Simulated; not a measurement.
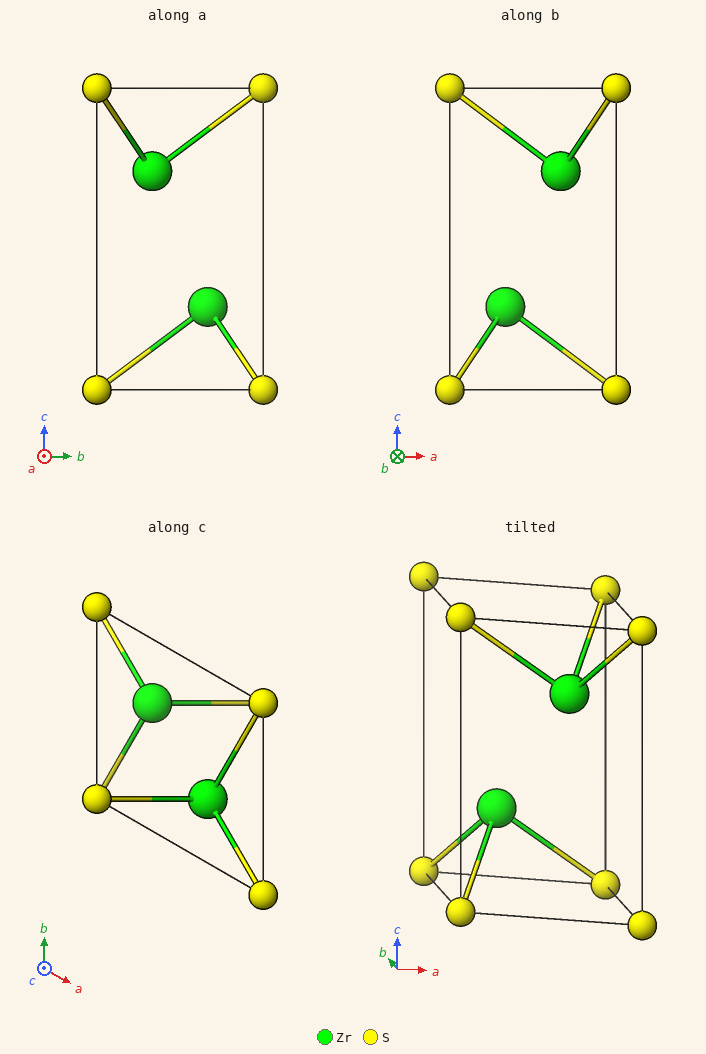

View along the a axis, along the b axis, along the c axis and slightly off an axis, drawn as a ball-and-stick model. The conventional unit cell is drawn as a box.

Lattice parameters: a = 3.588 Å, b = 3.588 Å, c = 5.639 Å, α = 90.00°, β = 90.00°, γ = 120.00°. Put a along x and b in the xy plane.

### Reconstruct the structure as a POSCAR file, with free fractional coordinates to two decimals.

```
Zr S
1.0
     3.588    0.000    0.000
    -1.794    3.108    0.000
     0.000    0.000    5.639
Zr S
2 1
Direct
  0.3333 0.6667 0.28
  0.6667 0.3333 0.72
  0.00 0.00 0.00
```

Its origin is a structure type filled with these elements by a generator (whether the compound takes this form wasn't checked). It was relaxed at fixed volume with DFT PBE, scalar-relativistic, plane waves, PAW.

A run of the PBE fixed-volume relaxation behind this (3 atoms in its input) took 85 s of wall time on one thread of Arm Neoverse V2, with a peak memory of 0.55 GiB. The host was shared, and the program was a development build.
